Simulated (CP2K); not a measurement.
**Run report: MgO2, geometry relaxation (part 2 of 4)**

Continued. System: MgO2 (I4/mcm, 6 atoms in the cell). Method: DFT, PBE, Gaussian and plane waves, basis SZV-MOLOPT-SR-GTH, GTH potentials (CP2K 2026.2); 5×5×5 k-mesh. The structure was built on a prototype by a generator; it need not be a known phase. The geometry comes from this level: r2SCAN.

Geometry of the input (Å; fractional positions):
```
4.1021  0.0000  0.0000
-0.5752  4.0615  0.0000
-1.7634  -2.0308  3.0973
Mg 0.2500  0.2500  0.0000
Mg 0.7500  0.7500  0.0000
O  0.1198  0.6198  0.7396
O  0.6198  0.8802  0.5000
O  0.8802  0.3802  0.2604
O  0.3802  0.1198  0.5000
```

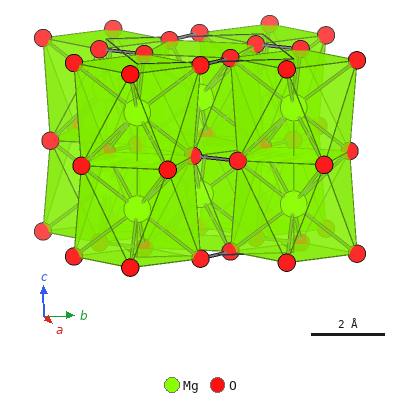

Fig. 1: The starting structure (polyhedral view of the cell 2 times as large as that of the calculation, set on its symmetry axes, seen slightly off an axis; polyhedra are completed across the faces of the cell).

What the program printed, continued:
```
  ------------------------------------------------------------------------------
     1 Broy./Diag. 0.30E+00    0.4     1.88392069      -191.2575699158 -1.91E+02
     2 Broy./Diag. 0.30E+00    0.7     0.11899219      -186.4888664328  4.77E+00
     3 Broy./Diag. 0.30E+00    0.7     0.37286152      -189.8007595443 -3.31E+00
     4 Broy./Diag. 0.30E+00    0.7     0.01720344      -190.4943976575 -6.94E-01
     5 Broy./Diag. 0.30E+00    0.7     0.00323923      -190.4130680691  8.13E-02
     6 Broy./Diag. 0.30E+00    0.7     0.00042378      -190.3992270622  1.38E-02
     7 Broy./Diag. 0.30E+00    0.7     0.00043620      -190.3982379065  9.89E-04
     8 Broy./Diag. 0.30E+00    0.7     0.00003695      -190.3985633415 -3.25E-04
     9 Broy./Diag. 0.30E+00    0.7     0.00000715      -190.3983654347  1.98E-04
    10 Broy./Diag. 0.30E+00    0.7     0.00001105      -190.3981502382  2.15E-04
    11 Broy./Diag. 0.30E+00    0.7     0.00000054      -190.3981616890 -1.15E-05

  *** SCF run converged in    11 steps ***

  Electronic density on regular grids:        -44.0000123590       -0.0000123590
  Core density on regular grids:               43.9999999994       -0.0000000006
  Total charge density on r-space grids:       -0.0000123596
  Total charge density g-space grids:          -0.0000123596

  Overlap energy of the core charge distribution:               0.00000000000000
  Self energy of the core charge distribution:               -458.79823873174479
  Core Hamiltonian energy:                                    137.72746149882218
  Hartree energy:                                             162.69485694845844
  Exchange-correlation energy:                                -32.02224140457565
  Electronic entropic energy:                                  -0.00000000000000
  Fermi energy:                                                 0.45448947989101

  Total energy:                                              -190.39816168903985
  Total energy (extrapolated to T->0):                       -190.39816168903985

 ENERGY| Total FORCE_EVAL ( QS ) energy [hartree]           -190.398160581366199

 FORCES| Atomic forces [hartree/bohr]
 FORCES|   Atom     x               y               z               |f|
 FORCES|      1  4.31868890E-04 -3.73406615E-04 -1.52520171E-06   5.70916425E-04
 FORCES|      2 -4.31868969E-04  3.73406686E-04  1.52522849E-06   5.70916531E-04
 FORCES|      3 -1.04038635E-04 -2.04024383E-04  2.13210149E-02   2.13222448E-02
 FORCES|      4  1.85441879E-02 -1.60871678E-02  6.06907929E-05   2.45496957E-02
 FORCES|      5  1.04038365E-04  2.04024617E-04 -2.13210150E-02   2.13222450E-02
 FORCES|      6 -1.85441875E-02  1.60871674E-02 -6.06907072E-05   2.45496951E-02
 FORCES| Sum     1.01741761E-10 -8.58092208E-11 -3.26799793E-11
 FORCES| Total atomic force                                       1.37049587E-10

 STRESS| Analytical stress tensor [bar]
 STRESS|                        x                   y                   z
 STRESS|      x        2.20225712455E+05  -2.96632474361E+04  -7.43257053001E+03
 STRESS|      y       -2.96632474361E+04   2.11756262104E+05  -8.87378411875E+03
 STRESS|      z       -7.43257053001E+03  -8.87378411875E+03   1.85153009631E+05
 STRESS| 1/3 Trace                                             2.05711661397E+05
 STRESS| Determinant                                           8.43858753252E+15

 STRESS| Eigenvectors and eigenvalues of the analytical stress tensor [bar]
 STRESS|                        1                   2                   3
 STRESS| Eigenvalues   1.74007906201E+05   1.97171412258E+05   2.45955665731E+05
 STRESS|      x           0.452981250211      0.474133971842      0.754986730812
 STRESS|      y           0.525293007911      0.542294980883     -0.655731202208
 STRESS|      z           0.720329954117     -0.693623190539      0.003409801798

 SPGR STRESS| Symmetrized stress tensor [GPa]
 SPGR STRESS|                        x                   y                   z
 SPGR STRESS|      x        2.02227648351E+01  -1.39647735336E+00   5.33090045757E-02
 SPGR STRESS|      y       -1.39647735336E+00   1.98246894722E+01   7.45805155225E-02
 SPGR STRESS|      z        5.33090045757E-02   7.45805155225E-02   2.17184024578E+01
 SPGR STRESS| 1/3 Trace                                             2.05886189217E+01
 SPGR STRESS| Determinant                                           8.66459140079E+03

 SPGR STRESS| Eigenvectors and eigenvalues of the symmetrized stress tensor [GPa]
 SPGR STRESS|                        1                   2                   3
 SPGR STRESS| Eigenvalues   1.86104565986E+01   2.14340595711E+01   2.17213405954E+01
 SPGR STRESS|      x           0.654973452185      0.755644211834     -0.003406179017
 SPGR STRESS|      y           0.755081535393     -0.654297338709      0.041795543617
 SPGR STRESS|      z          -0.029353906749      0.029946914371      0.999120378372

 OPT| **************************************************************************
 OPT| Step number                                                              1
 OPT| Optimization method                                                   BFGS
 OPT| Total energy [hartree]                                     -190.3981605814
 OPT| Internal pressure [bar]                                  205886.1892170270
 OPT| Effective energy change [hartree]                            -0.0220639606
 OPT| Predicted energy change [hartree]                            -0.0164506542
 OPT| Scaling factor                                                0.0000000000
 OPT| Step size                                                     0.0774009247
 OPT| Trust radius                                                  0.4724315332
 OPT| Decrease in energy                                                     YES
 OPT| Used time [s]                                                        8.440
 OPT|
 OPT| Maximum step size                                             0.0774009247
 OPT| Convergence limit for maximum step size                       0.0030000000
 OPT| Maximum step size is converged                                          NO
 OPT|
 OPT| RMS step size                                                 0.0370254979
 OPT| Convergence limit for RMS step size                           0.0015000000
 OPT| RMS step size is converged                                              NO
 OPT|
 OPT| Maximum gradient                                              0.0443925925
 OPT| Convergence limit for maximum gradient                        0.0003000000
 OPT| Maximum gradient is converged                                           NO
 OPT|
 OPT| RMS gradient                                                  0.0158522100
 OPT| Convergence limit for RMS gradient                            0.0003000000
 OPT| RMS gradient is converged                                               NO
 OPT|
 OPT| Pressure deviation [bar]                                 205886.1892170270
 OPT| Pressure tolerance [bar]                                    300.0000000000
 OPT| Pressure is converged                                                   NO
 OPT| **************************************************************************
 OPT| Estimated peak process memory after this step [MiB]                    251

 --------------------------
 OPTIMIZATION STEP:      2
 --------------------------

 CELL| Volume [angstrom^3]:                                            54.268370
 CELL| Vector a [angstrom]:       4.153     0.000     0.000   |a| =     4.153276
 CELL| Vector b [angstrom]:      -0.584     4.112     0.000   |b| =     4.153290
 CELL| Vector c [angstrom]:      -1.763    -2.031     3.178   |c| =     4.162975
 CELL| Angle (b,c), alpha [degree]:                                   115.044457
 CELL| Angle (a,c), beta  [degree]:                                   115.060623
 CELL| Angle (a,b), gamma [degree]:                                    98.089902
 CELL| Numerically orthorhombic:                                              NO
 CELL| Periodicity                                                           XYZ

 Extrapolation method: initial_guess

 Number of electrons:                                                         44
 Number of occupied orbitals:                                                 22
 Number of molecular orbitals:                                                26

 Number of orbital functions:                                                 26
 Number of independent orbital functions:                                     26

 SCF WAVEFUNCTION OPTIMIZATION

  ------------------------------------------------------------------------------
     1 Broy./Diag. 0.30E+00    0.4     1.88949412      -191.1632015881 -1.91E+02
     2 Broy./Diag. 0.30E+00    0.6     0.11505468      -186.5627206940  4.60E+00
     3 Broy./Diag. 0.30E+00    0.6     0.35955736      -189.8140291620 -3.25E+00
     4 Broy./Diag. 0.30E+00    0.6     0.01639917      -190.5077230832 -6.94E-01
     5 Broy./Diag. 0.30E+00    0.6     0.00253217      -190.4207928247  8.69E-02
     6 Broy./Diag. 0.30E+00    0.6     0.00041991      -190.4071040080  1.37E-02
     7 Broy./Diag. 0.30E+00    0.6     0.00040639      -190.4058117396  1.29E-03
     8 Broy./Diag. 0.30E+00    0.6     0.00005526      -190.4057175214  9.42E-05
     9 Broy./Diag. 0.30E+00    0.6     0.00000505      -190.4055778571  1.40E-04
    10 Broy./Diag. 0.30E+00    0.6     0.00001703      -190.4052941297  2.84E-04
    11 Broy./Diag. 0.30E+00    0.6     0.00000053      -190.4053153087 -2.12E-05

  *** SCF run converged in    11 steps ***

  Electronic density on regular grids:        -44.0000147973       -0.0000147973
  Core density on regular grids:               43.9999999994       -0.0000000006
  Total charge density on r-space grids:       -0.0000147979
  Total charge density g-space grids:          -0.0000147979

  Overlap energy of the core charge distribution:               0.00000000000000
  Self energy of the core charge distribution:               -458.79823873174479
  Core Hamiltonian energy:                                    137.50452081778727
  Hartree energy:                                             162.85024354445440
  Exchange-correlation energy:                                -31.96184093920785
  Electronic entropic energy:                                  -0.00000000000000
  Fermi energy:                                                 0.41640632794859

  Total energy:                                              -190.40531530871095
  Total energy (extrapolated to T->0):                       -190.40531530871095

 ENERGY| Total FORCE_EVAL ( QS ) energy [hartree]           -190.405316599623177

 FORCES| Atomic forces [hartree/bohr]
 FORCES|   Atom     x               y               z               |f|
 FORCES|      1  5.43928838E-04 -4.71472117E-04 -1.67949015E-06   7.19824533E-04
 FORCES|      2 -5.43913332E-04  4.71456943E-04  1.66077513E-06   7.19802835E-04
 FORCES|      3 -4.03547004E-04 -5.21017823E-04 -2.75390544E-03   2.83166116E-03
 FORCES|      4  7.67290336E-04 -6.64501644E-04  3.26274260E-05   1.01555967E-03
 FORCES|      5  4.03605631E-04  5.20968604E-04  2.75403661E-03   2.83178803E-03
 FORCES|      6 -7.67412055E-04  6.64606471E-04 -3.26863359E-05   1.01572212E-03
 FORCES| Sum    -4.75856948E-08  4.04346564E-08  5.35389255E-08
 FORCES| Total atomic force                                       8.22543393E-08

 STRESS| Analytical stress tensor [bar]
 STRESS|                        x                   y                   z
 STRESS|      x        1.69746578868E+05  -5.38504446548E+03  -9.09717991705E+03
 STRESS|      y       -5.38504446548E+03   1.68208450396E+05  -1.06548981390E+04
 STRESS|      z       -9.09717991705E+03  -1.06548981390E+04   7.74046047456E+04
 STRESS| 1/3 Trace                                             1.38453211336E+05
 STRESS| Determinant                                           2.17363881666E+15

 STRESS| Eigenvectors and eigenvalues of the analytical stress tensor [bar]
 STRESS|                        1                   2                   3
 STRESS| Eigenvalues   7.51830582271E+04   1.65759226833E+05   1.74417348949E+05
 STRESS|      x           0.101792276820      0.648619726914      0.754275004383
 STRESS|      y           0.119016734743      0.744827295789     -0.656557169102
 STRESS|      z           0.987660543522     -0.156603797225      0.001378935711

 SPGR STRESS| Symmetrized stress tensor [GPa]
 SPGR STRESS|                        x                   y                   z
 SPGR STRESS|      x        1.41644374862E+01   1.92720620116E+00   8.49607137031E-02
 SPGR STRESS|      y        1.92720620116E+00   1.47124696975E+01   1.02259872559E-01
 SPGR STRESS|      z        8.49607137031E-02   1.02259872559E-01   1.28205706612E+01
 SPGR STRESS| 1/3 Trace                                             1.38991592817E+01
 SPGR STRESS| Determinant                                           2.62389015636E+03

 SPGR STRESS| Eigenvectors and eigenvalues of the symmetrized stress tensor [GPa]
 SPGR STRESS|                        1                   2                   3
 SPGR STRESS| Eigenvalues   1.24918393892E+01   1.28156463007E+01   1.63899921551E+01
 SPGR STRESS|      x           0.755010581201     -0.031058194360      0.654976649078
 SPGR STRESS|      y          -0.655653228812     -0.022316003199      0.754732296613
 SPGR STRESS|      z           0.008824161362      0.999268424681      0.037212223959

 OPT| **************************************************************************
 OPT| Step number                                                              2
 OPT| Optimization method                                                   BFGS
 OPT| Total energy [hartree]                                     -190.4053165996
 OPT| Internal pressure [bar]                                  138991.5928165963
 OPT| Effective energy change [hartree]                            -0.0071560183
 OPT| Predicted energy change [hartree]                            -0.0054699381
 OPT| Scaling factor                                                0.0000000000
 OPT| Step size                                                     0.0788328031
 OPT| Trust radius                                                  0.4724315332
 OPT| Decrease in energy                                                     YES
 OPT| Used time [s]                                                        8.044
 OPT|
 OPT| Maximum step size                                             0.0788328031
 OPT| Convergence limit for maximum step size                       0.0030000000
 OPT| Maximum step size is converged                                          NO
 OPT|
 OPT| RMS step size                                                 0.0287809906
 OPT| Convergence limit for RMS step size
[...]
T| Pressure deviation [bar]                                   6248.1062690120
 OPT| Pressure tolerance [bar]                                    300.0000000000
 OPT| Pressure is converged                                                   NO
 OPT| **************************************************************************
 OPT| Estimated peak process memory after this step [MiB]                    257

 --------------------------
 OPTIMIZATION STEP:     11
 --------------------------

 CELL| Volume [angstrom^3]:                                            60.259892
 CELL| Vector a [angstrom]:       4.302     0.000     0.000   |a| =     4.302443
 CELL| Vector b [angstrom]:      -0.511     4.273     0.000   |b| =     4.302980
 CELL| Vector c [angstrom]:      -1.764    -2.031     3.278   |c| =     4.240614
 CELL| Angle (b,c), alpha [degree]:                                   115.222148
 CELL| Angle (a,c), beta  [degree]:                                   114.580339
 CELL| Angle (a,b), gamma [degree]:                                    96.822714
 CELL| Numerically orthorhombic:                                              NO
 CELL| Periodicity                                                           XYZ

 Extrapolation method: initial_guess

 Number of electrons:                                                         44
 Number of occupied orbitals:                                                 22
 Number of molecular orbitals:                                                26

 Number of orbital functions:                                                 26
 Number of independent orbital functions:                                     26

 SCF WAVEFUNCTION OPTIMIZATION

  ------------------------------------------------------------------------------
     1 Broy./Diag. 0.30E+00    0.4     1.88988645      -190.9276947623 -1.91E+02
     2 Broy./Diag. 0.30E+00    0.6     0.12322971      -186.6962159261  4.23E+00
     3 Broy./Diag. 0.30E+00    0.6     0.38592593      -189.7941001950 -3.10E+00
     4 Broy./Diag. 0.30E+00    0.6     0.02653787      -190.5532147066 -7.59E-01
     5 Broy./Diag. 0.30E+00    0.6     0.00197247      -190.4349289003  1.18E-01
     6 Broy./Diag. 0.30E+00    0.6     0.00097844      -190.4162851048  1.86E-02
     7 Broy./Diag. 0.30E+00    0.6     0.00076232      -190.4139196000  2.37E-03
     8 Broy./Diag. 0.30E+00    0.6     0.00008949      -190.4138331673  8.64E-05
     9 Broy./Diag. 0.30E+00    0.6     0.00000667      -190.4135781213  2.55E-04
    10 Broy./Diag. 0.30E+00    0.6     0.00002755      -190.4131297949  4.48E-04
    11 Broy./Diag. 0.30E+00    0.6     0.00000059      -190.4131707235 -4.09E-05

  *** SCF run converged in    11 steps ***

  Electronic density on regular grids:        -44.0000317003       -0.0000317003
  Core density on regular grids:               43.9999999994       -0.0000000006
  Total charge density on r-space grids:       -0.0000317009
  Total charge density g-space grids:          -0.0000317009

  Overlap energy of the core charge distribution:               0.00000000000000
  Self energy of the core charge distribution:               -458.79823873174479
  Core Hamiltonian energy:                                    136.87513348394981
  Hartree energy:                                             163.32082461032624
  Exchange-correlation energy:                                -31.81089008604402
  Electronic entropic energy:                                  -0.00000000000000
  Fermi energy:                                                 0.36429629847180

  Total energy:                                              -190.41317072351276
  Total energy (extrapolated to T->0):                       -190.41317072351276

 ENERGY| Total FORCE_EVAL ( QS ) energy [hartree]           -190.413172995289045
```

Timing: the PBE relaxation behind this (6 atoms in its input) took 1.8 min of wall time on 2 threads of Arm Neoverse V1. Launch command: `cp2k.psmp -i run.inp`. The host was shared, so the time is rough.
